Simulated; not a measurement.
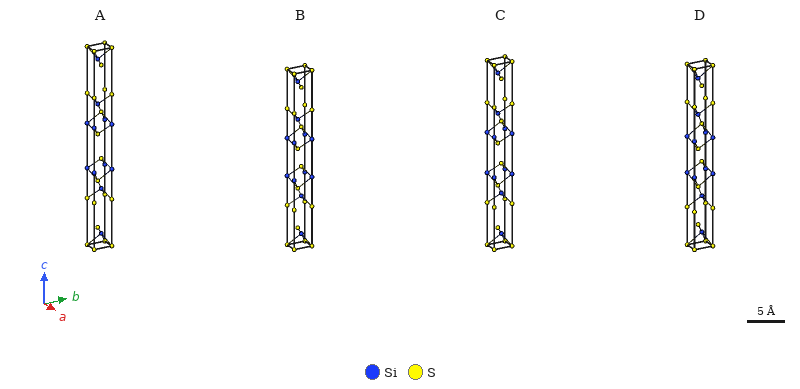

4 geometries from one relaxation of crystalline Si2S3 (built on the tetradymite_166 type) (coarse preliminary run), in shuffled order. Style: ball-and-stick. Shown: the conventional cell (3 times the calculation's cell), slightly off an axis. Lengths and directions refer to the drawn axes.

Case: tetradymite type (R-3m, No. 166).

Method: DFT PBE, scalar-relativistic, plane waves, PAW. Set-up: plane-wave cutoff 420 eV; k-point mesh 6 × 6 × 6; occupations gaussian; smearing width 0.1 eV; no spin polarisation; cell and atoms relaxed; force threshold 0.04 eV/Å; at most 70 steps.

Question: Order the frames from highest to lowest energy.

Answer: D, B, C, A. They are steps 0, 2, 3, 7, at +1.274 eV per cell of the calculation, +97.4 meV per cell of the calculation, +31.2 meV per cell of the calculation relative to the last. The energy falls by 1.274 eV per cell of the calculation in 6 accepted moves (7 points after the start). The largest force component goes from 2.3 to 0.02 eV/Å. Pressure: −9.84 GPa at the start and 0.09 GPa at the end. The SCF was repeated once at an unchanged geometry on a basis and grid sized afresh for the cell, which shifted the energy by 1.3 meV per cell of the calculation at most. The largest moves relative to the cell, 0.72 Å, are those of S atoms. By element the largest moves are S 0.72 Å, Si 0.36 Å. The volume changes by +1.4 %, with a = b 3.607 → 3.467 Å (−3.9 %), c 25.084 → 27.540 Å (+9.8 %). Near-neighbour distances that change, for instance: S–Si 2.529 → 2.342 Å, S–Si 2.671 → 2.488 Å. Bond angles that change, for instance: S–Si–S 91.0° → 95.5°, Si–S–Si 91.0° → 95.5°, S–Si–S 91.9° → 88.0°. The space group stays R-3m (No. 166). Cost: 25 s on 1 thread of Arm Neoverse V2, with other jobs on the host, peak memory 0.36 GiB.

Limits of the set-up: without a dispersion correction the spacing of layers or molecules that only dispersion holds together is unreliable.
